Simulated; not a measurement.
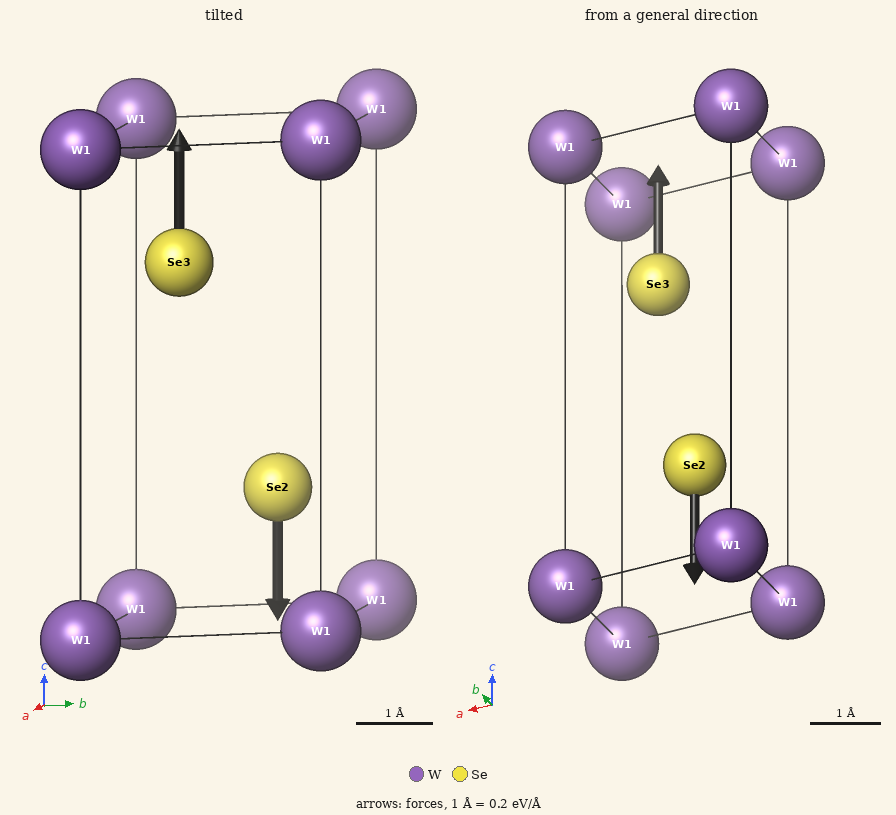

Crystal structure, spheres-only style, seen slightly off an axis and from a general direction. One simulation cell is framed, with atoms on its boundary repeated. The arrows are the computed forces on the atoms.

System: WSe₂. Run with an electronic-structure code, DFT, HSE06, plane waves, PAW and these settings: plane-wave cutoff 420 eV, k-grid 6×6×2, Fermi-Dirac smearing of 0.02 eV, no spin polarisation.

**Do the forces show a relaxed structure?**

No. The atoms still feel forces of up to about 0.27 eV/Å, far above a usual threshold of 0.01 to 0.03 eV/Å.

**Name the atom under the greatest force.**

Se2 and Se3, about 0.27 eV/Å.

The structure comes from a structure type filled with these elements by a generator (whether the compound takes this form wasn't checked). Earlier steps of the study may have refined or changed the cell and positions. It was run through an electronic-structure code as a DFT input.

Cost: the HSE06 single point behind this (3 atoms in its input) needed 26 s on 4 threads (processor not recorded). The command was `dft run input.yaml --threads 4 --pin off --max-ram 3686MiB --backend cpu --events-out ev --progress --plain --runs-dir out`. The program was a development build.
